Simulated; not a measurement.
# SiC: band-structure calculation

System: SiC (P6₃mc, 4 atoms in the cell).
Method: DFT, r2SCAN, plane waves, PAW, no spin polarisation.

The structure was built on a prototype by a generator. The geometry comes from this level: r2SCAN (a point of a series of strains). It belongs to a series of runs on one base structure; here: hydrostatic strain -2.0%. Figures and captions count atoms from 1; the log counts them from 0 in places.

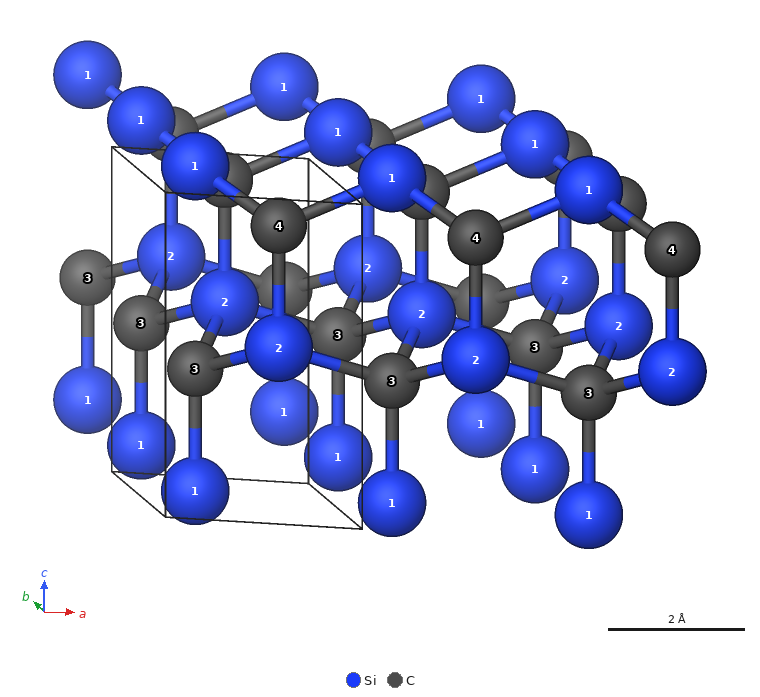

**Figure 1.** The structure (ball-and-stick view of the cell of the calculation, repeated 3 × 3 × 1, seen slightly off an axis; atoms are numbered from 1 in the order of the input). Near neighbours in the crystal (not all of them lie inside the picture): Si has 4 C at 1.85 to 1.86 Å; C has 4 Si at 1.85 to 1.86 Å.

The input:
```yaml
crystal:
  lattice:
    - [3.0138491184, 0.0, 0.0]
    - [-1.5069245592, 2.6100698997, 0.0]
    - [0.0, 0.0, 4.9471459332]
  atoms:
    - { symbol: Si, position: [0.3333333333, 0.6666666667, -0.0003531283] }
    - { symbol: Si, position: [0.6666666667, 0.3333333333, 0.4996468717] }
    - { symbol: C, position: [0.3333333333, 0.6666666667, 0.3753531283] }
    - { symbol: C, position: [0.6666666667, 0.3333333333, 0.8753531283] }
kpoints:
  mp_grid: { grid: [12, 12, 6] }
  band_path:
    path:
      - [0.0, 0.0, 0.0]
      - [0.5, 0.0, 0.0]
      - [0.3333333333, 0.3333333333, 0.0]
      - [0.0, 0.0, 0.5]
      - [0.5, 0.0, 0.5]
      - [0.3333333333, 0.3333333333, 0.5]
      - [0.0, 0.0, -0.005208]
    npoints: 1
hamiltonian:
  xc: r2scan
scf:
  occupations: { method: fixed }
  n_extra_bands: 5
output:
  forces: true
  stress: true
  eigenvalues: true
  write_density: true
  write_potential: true
  elf: true
  volumetric_format: npy
```

Launch command:
```bash
dft run input.yaml --threads 2 --pin off --max-ram 2211MiB --backend cpu --events-out ev --progress --plain --runs-dir out
```

Log:
```
scf.n_extra_bands = 5 over 8 filled bands (N_el = 16.0): the run solves 13 bands
Engine: dft, aarch64-unknown-linux-gnu
Pseudopotentials: kind: paw
Pseudopotential: Si, paw, valence charge 4, recommended cutoff 500 eV (meta_gga), Si.paw
Pseudopotential: C, paw, valence charge 4, recommended cutoff 500 eV (meta_gga), C.paw
Functional definition: r2SCAN
  parameter k0 = 0.174
  parameter k1 = 0.065
  parameter a1 = 4.9479
  exchange = r2scan_x(k0 = k0, k1 = k1, a1 = a1)
  correlation = r2scan_c
Crystal: 4 atoms, lattice volume = 38.916 Å³
Basis set: ecut = 500 eV, 1003 PW (Γ), exchange–correlation on 96×96×160 points (64 copies of the dense FFT grid, shifted against one another)
Bands: 13, of which v1, the nominal top of the filled ones, is band 8 counted from 1 (7 counted from 0)
Symmetry: 12 space group operations
Space group: P63mc (ITA 186), of the structure as read, at distance tolerance 3.4e-5 Å
k-points: 76 of 864 (time reversal used)
Non-local potential: Si, projectors of the file, l = 0: 2, l = 1: 2, l = 2: 2
Non-local potential: C, projectors of the file, l = 0: 2, l = 1: 2, l = 2: 1
PAW form: soft (Blöchl's): semilocal exchange-correlation on the pseudo side does not see the compensation charge
PAW frozen core: Si, regenerated for the run's functional (the file was generated under x = pbe(κ = 0.804, μ = 0.2195149727645171), c = pbe(β = 0.06672455060314922))
PAW frozen core: C, regenerated for the run's functional (the file was generated under x = pbe(κ = 0.804, μ = 0.2195149727645171), c = pbe(β = 0.06672455060314922))
PAW one-centre angular grid: Si, 302 points (default); XC on 160 Gauss nodes
PAW one-centre angular grid: C, 302 points (default); XC on 239 of its mesh's 2573 points in the sphere
Initial density: superposition of atomic densities (neutral atoms: chi_scale 0, normalization atom), corrected by the library's trained network
Initial wavefunctions: pseudopotential atomic-orbital guess
Functional: x = r2scan, c = r2scan; τ floored in thin density (d = 2e-4 eV/Å³)
SCF iter   1: F=—  HF=-1782.436869 eV  |F-HF|=—  |Δ(HF+E_count)|=         —  Δρ=6.04e-3  dr2=9.81e-3  dr2_τ=4.65e-1  ethr=1.77e-3  ⟨swp⟩=4.2  Hψ=5519  notcnv=0  defer=215
preconditioner: auto → none  [insulator: Δε(μ)=2.525 eV  Ē_g=13.848 eV  n_scr=2 (ndim 8)  ℏωp=23.8 eV  f_vac=0.000  ε∞_Penn≈4.0]
SCF iter   2: F=—  HF=-1782.539538 eV  |F-HF|=—  |Δ(HF+E_count)|=   1.03e-1  Δρ=4.22e-3  dr2=3.65e-3  dr2_τ=7.74e-5  ethr=6.13e-5  ⟨swp⟩=3.0  Hψ=2488  notcnv=0  defer=224
SCF iter   3: F=—  HF=-1782.539548 eV  |F-HF|=—  |Δ(HF+E_count)|=   9.73e-6  Δρ=9.82e-4  dr2=2.94e-4  dr2_τ=1.41e-5  ethr=2.28e-5  ⟨swp⟩=2.5  Hψ=1593  notcnv=0  defer=223
SCF iter   4: F=—  HF=-1782.539622 eV  |F-HF|=—  |Δ(HF+E_count)|=   7.43e-5  Δρ=9.23e-5  dr2=1.88e-6  dr2_τ=5.46e-7  ethr=1.84e-6  ⟨swp⟩=2.0  Hψ=1611  notcnv=0  defer=223
SCF iter   5: F=—  HF=-1782.539623 eV  |F-HF|=—  |Δ(HF+E_count)|=   8.91e-7  Δρ=5.14e-5  dr2=8.32e-7  dr2_τ=2.71e-8  ethr=1.17e-8  ⟨swp⟩=2.0  Hψ=1519  notcnv=0  defer=76
SCF iter   6: F=—  HF=-1782.539623 eV  |F-HF|=—  |Δ(HF+E_count)|=   1.24e-7  Δρ=1.97e-5  dr2=1.17e-7  dr2_τ=9.68e-10  ethr=5.20e-9  ⟨swp⟩=2.0  Hψ=1516  notcnv=0  defer=76
SCF iter   7: F=-1782.539623 eV  HF=-1782.539623 eV  |F-HF|=3.72e-10  |Δ(HF+E_count)|=   1.43e-8  Δρ=4.09e-6  dr2=5.04e-9  dr2_τ=4.41e-11  ethr=6.25e-10  ⟨swp⟩=12.9  Hψ=7696  notcnv=0
SCF 1 converged in 7 iterations: F = -1782.539623 eV  dr2 = 5.04e-9
  greatest PAW one-centre occupation: 0.668 electrons in one spin orbital (limit 2), on the C atom at site 3 (counted from 0), in its partial waves of l = 0
```

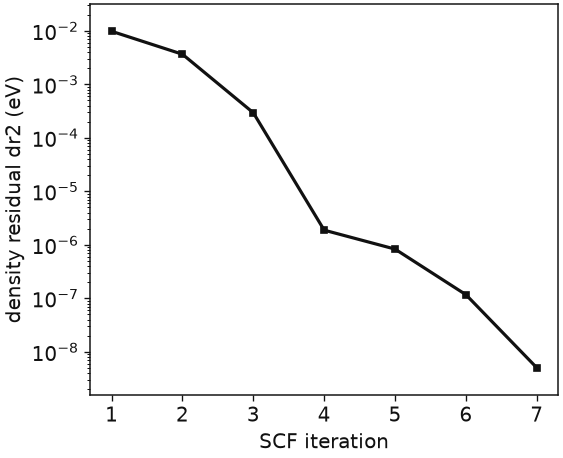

**Figure 2.** Convergence of the self-consistent field: density residual dr2 against the SCF iteration. The residual falls at every step.

```
NSCF: frozen V_eff on 7 k-points
SCF converged after 7 iterations
Free energy (F): -1782.539623 eV
Harris-Foulkes:  -1782.539623 eV  (|F-HF|=3.72e-10)
Internal energy: -1782.539623 eV  (E = F + TS)
E sigma→0 (E₀):  -1782.539623 eV
Fermi energy:    10.311324 eV
--- Per-component energies (eV) ---
  E_band       = 61.033118
  E_kinetic    = 279.181769
  E_local      = -201.941545  (includes V_loc(G=0)·N_el)
  E_nonlocal   = 102.409477
  E_hartree    = 64.816957
  E_xc         = -205.126060
  E_vxc        = -240.593709  (∫ρ·V_xc dr)
  E_paw        = -1241.155026  (= ΣΔE_a)
  E_vpaw       = -18.915737  (= ΣTr[D̂ρ^β])
  E_aug_tail   = 0.000018  (compensation charges beyond the density's cutoff)
  E_vtau       = 11.258220  (kinetic-family band-sum trace: ∫τ·v_τ [+ j·A + Jᵃ·Aᵃ] dr)
  E_ewald      = -580.522800
  E_core_change = -0.202413  (= ΣΔE_core)
  E_smearing   = -0.000000  (= −TS)
  E_closure    = -0.000000  (closes the sum)
  Σ components = -1782.539623   (vs F -1782.539623, Δ=0.00e0)
--- Forces (eV/Å), atoms counted from 1 ---
  atom   1  Si     0.00000000    -0.00000000     0.00000322
  atom   2  Si     0.00000000     0.00000000     0.00000322
  atom   3  C     -0.00000000    -0.00000000    -0.00000623
  atom   4  C      0.00000000     0.00000000    -0.00000623
  max |Σ_I F_I| component: 6.02e-6 eV/Å
--- Stress (GPa, compression-positive) ---
       15.647378       0.000000       0.000000
       -0.000000      15.647378       0.000000
        0.000000       0.000000      15.283615
  P = ⅓ Tr σ = 15.5261 GPa (155.261 kbar)
--- Band table (eV; the first three rows and the last of 76) ---
  k-point 0: bands = ["-6.5453", "-2.6842", "0.9596", "8.9011", "8.9011", "10.1928", "10.3113", "10.3113", "16.2321", "17.7312", "17.8989", "17.8989", "19.2166"]
  k-point 1: bands = ["-6.3978", "-3.2678", "1.7815", "8.9829", "8.9829", "9.4198", "10.2022", "10.2022", "16.3632", "17.9268", "17.9268", "18.2781", "18.8918"]
  k-point 2: bands = ["-5.9596", "-4.3036", "3.5163", "7.6480", "9.2145", "9.2145", "9.9160", "9.9160", "16.7486", "18.1097", "18.1097", "18.1178", "19.2445"]
  k-point 75: bands = ["-1.3934", "-1.3934", "2.1258", "2.1258", "4.1750", "4.1750", "8.4596", "8.4596", "16.2209", "16.2209", "16.9972", "16.9972", "22.2319"]
```

File rho_z.tsv:
```
# z_ang	rho[e/angstrom^3]
# format = dft-planar-average/11
# lattice	3.013849118	0.000000000	0.000000000
# lattice	-1.506924559	2.610069900	0.000000000
# lattice	0.000000000	0.000000000	4.947145933
# sites	4
# site	14	0.000000000	1.740046600	-0.001746977
# site	14	1.506924559	0.870023300	2.471825989
# site	6	0.000000000	1.740046600	1.856926702
# site	6	1.506924559	0.870023300	4.330499669
0.000000	4.394855e-1
0.123679	3.603422e-1
0.247357	2.978242e-1
0.371036	2.559730e-1
0.494715	2.330789e-1
0.618393	2.242408e-1
0.742072	2.250124e-1
0.865751	2.341885e-1
0.989429	2.537846e-1
1.113108	2.868512e-1
1.236786	3.348472e-1
1.360465	3.959777e-1
1.484144	4.648526e-1
1.607822	5.340309e-1
1.731501	5.963316e-1
1.855180	6.438055e-1
1.978858	6.654302e-1
2.102537	6.512574e-1
2.226216	6.007707e-1
2.349894	5.247505e-1
2.473573	4.394855e-1
2.597252	3.603422e-1
2.720930	2.978242e-1
2.844609	2.559730e-1
2.968288	2.330789e-1
3.091966	2.242408e-1
3.215645	2.250124e-1
3.339324	2.341885e-1
3.463002	2.537846e-1
3.586681	2.868512e-1
3.710359	3.348472e-1
3.834038	3.959777e-1
3.957717	4.648526e-1
4.081395	5.340309e-1
4.205074	5.963316e-1
4.328753	6.438055e-1
4.452431	6.654302e-1
4.576110	6.512574e-1
4.699789	6.007707e-1
4.823467	5.247505e-1
```

File v_z.tsv:
```
# z_ang	v_es[eV]	v_tot[eV]
# format = dft-planar-average/11
# xc	r2scan
# density_cutoff_ev	2000
# datasets	Si=:simpson_from_first_knot:soft:shift=0	C=:simpson_from_first_knot:soft:shift=0
# lattice	3.013849118	0.000000000	0.000000000
# lattice	-1.506924559	2.610069900	0.000000000
# lattice	0.000000000	0.000000000	4.947145933
# sites	4
# site	14	0.000000000	1.740046600	-0.001746977
# site	14	1.506924559	0.870023300	2.471825989
# site	6	0.000000000	1.740046600	1.856926702
# site	6	1.506924559	0.870023300	4.330499669
0.000000	-4.353374e0	-1.826554e1
0.123679	-3.160789e0	-1.625650e1
0.247357	-1.560741e0	-1.369749e1
0.371036	5.718092e-1	-1.057166e1
0.494715	3.110336e0	-7.092619e0
0.618393	5.783718e0	-3.866245e0
0.742072	8.148745e0	-1.496114e0
0.865751	9.788566e0	1.779259e-1
0.989429	1.065115e1	8.627869e-1
1.113108	1.082189e1	6.071520e-1
1.236786	1.009433e1	-7.362470e-1
1.360465	8.275700e0	-3.316863e0
1.484144	5.633823e0	-6.774473e0
1.607822	2.650277e0	-1.044465e1
1.731501	-4.048894e-1	-1.404092e1
1.855180	-3.156381e0	-1.730849e1
1.978858	-5.076615e0	-1.961398e1
2.102537	-5.980049e0	-2.082190e1
2.226216	-5.998594e0	-2.090469e1
2.349894	-5.355535e0	-1.996300e1
2.473573	-4.353374e0	-1.826554e1
2.597252	-3.160789e0	-1.625650e1
2.720930	-1.560741e0	-1.369749e1
2.844609	5.718092e-1	-1.057166e1
2.968288	3.110336e0	-7.092619e0
3.091966	5.783718e0	-3.866245e0
3.215645	8.148745e0	-1.496114e0
3.339324	9.788566e0	1.779259e-1
3.463002	1.065115e1	8.627869e-1
3.586681	1.082189e1	6.071520e-1
3.710359	1.009433e1	-7.362470e-1
3.834038	8.275700e0	-3.316863e0
3.957717	5.633823e0	-6.774473e0
4.081395	2.650277e0	-1.044465e1
4.205074	-4.048894e-1	-1.404092e1
4.328753	-3.156381e0	-1.730849e1
4.452431	-5.076615e0	-1.961398e1
4.576110	-5.980049e0	-2.082190e1
4.699789	-5.998594e0	-2.090469e1
4.823467	-5.355535e0	-1.996300e1
```

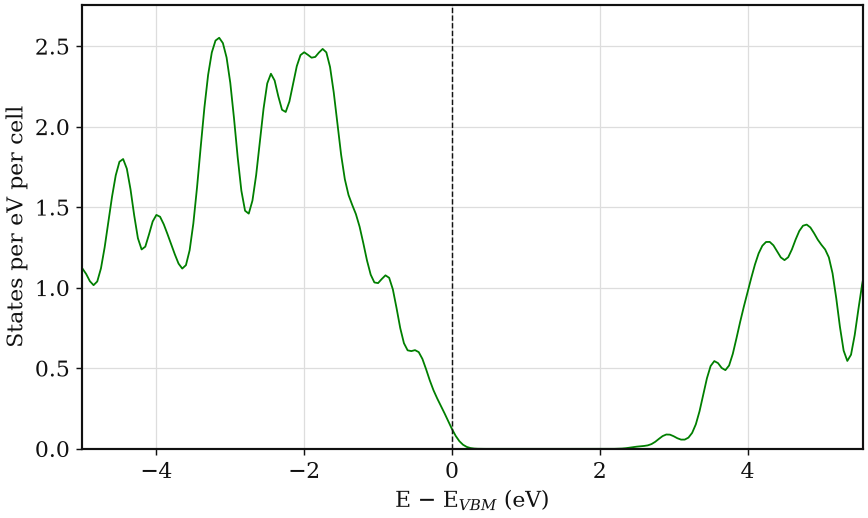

**Figure 3.** Density of states (the curve is built from the levels of the k mesh with Gaussians 0.3 eV wide, which also blur the band edges), with energies from the valence-band top. There is a gap of 2.56 eV on the k-point mesh. Small ripples come from the finite k-point mesh.

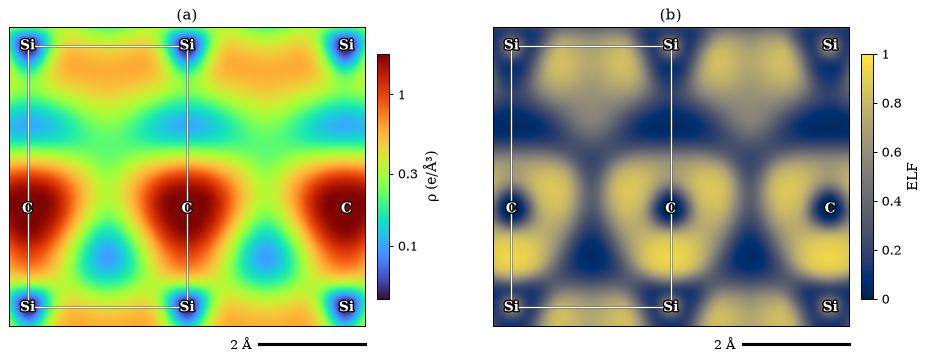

**Figure 4.** (a) valence charge density (pseudo); (b) electron localisation function on the (010) plane of the conventional cell. The plane passes through Si and C nuclei. Away from the nuclei the density in this plane falls to 0.1 e/Å³ at its lowest. The fields are those of the smooth PAW valence density.

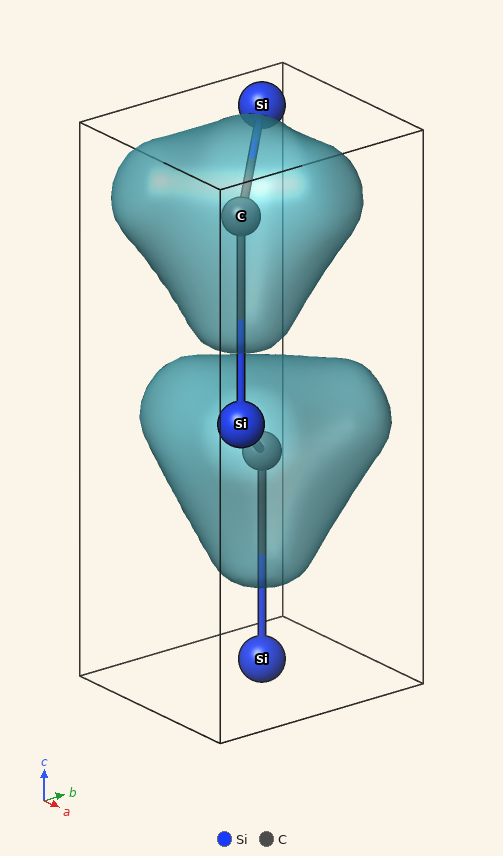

**Figure 5.** Isosurface of the valence charge density (pseudo) at 0.6 e/Å³ (cyan), seen slightly off an axis. Sticks mark near contacts. The outline is the cell set on symmetry axes. At this value the density breaks into separate islands; it holds about 50 % of the electrons treated as valence. On the grid the lowest density along these lines, outside the cores, is 0.77 e/Å³ (Si–C, 1.85 Å).

Key numbers:

```csv
quantity,value
outcome,converged
space group (tolerance 0.01 Å),P6₃mc (186)
electrons treated,16
free energy,−1782.5396 eV
Fermi energy,10.311 eV
gap on the k-point mesh,2.56 eV
pressure,15.53 GPa
largest force (length of the vector),under 0.001 eV/Å
hardware,"2 threads of Arm Neoverse N1, 60 GiB of memory available, shared host"
wall time,11 s (CPU time 21 s)
peak memory,0.48 GiB
```

The cell is under a pressure of 15.5 GPa at this level, so it is not at its equilibrium volume.
